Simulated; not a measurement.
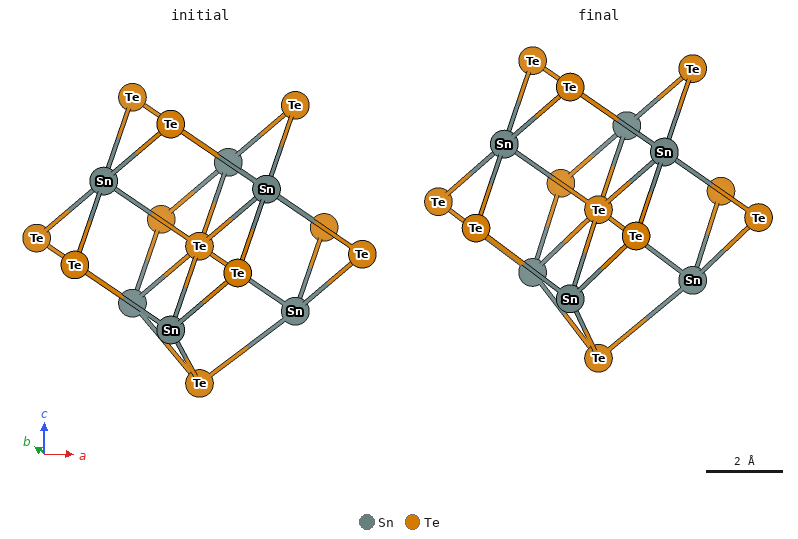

The structure of solid SnTe (a generated structure, set up in P-6m2) before (left) and after (right) a relaxation, at one scale.

Style: ball-and-stick. Shown: the atoms within 5.0 Å of the atom that moves most (axes of the cell of the calculation), slightly off an axis.

Case: stacking ABCBCBAC.

The calculation used DFT PBE, scalar-relativistic, plane waves, PAW. Set-up: plane-wave cutoff 420 eV; k-point mesh 12 × 12 × 2; occupations gaussian; smearing width 0.01 eV; no spin polarisation; cell and atoms relaxed; force threshold 0.01 eV/Å; at most 45 steps.

Question: What changed between the two?

Answer: The run was cut off at its time limit before it had confirmed the relaxation, so the last structure need not be the relaxed one. The largest moves relative to the cell, 0.20 Å, are those of Te atoms. Largest moves by element: Te 0.20 Å, Sn 0.14 Å. Cell: a = b 4.532 → 4.455 Å (−1.7 %), c 29.612 → 31.006 Å (+4.7 %). Volume +1.1 %. Some distances before and after: Sn–Te 3.205 → 3.261 Å, Sn–Te 3.205 → 3.175 Å. Bond angles that change, for instance: Te–Sn–Te 70.5° → 75.8°, Te–Sn–Te 90.0° → 86.2°, Sn–Te–Sn 90.0° → 86.2°. The space group stays P-6m2 (No. 187). The energy falls by 17.5 meV per atom in 1 geometry step. Largest force component: 0.45 eV/Å at the start, 0.16 eV/Å at the end. Pressure: 0.62 GPa at the start and −0.14 GPa at the end. Cost: 21 min on 1 thread of Arm Neoverse V1 (shared host), peak memory 2.1 GiB.
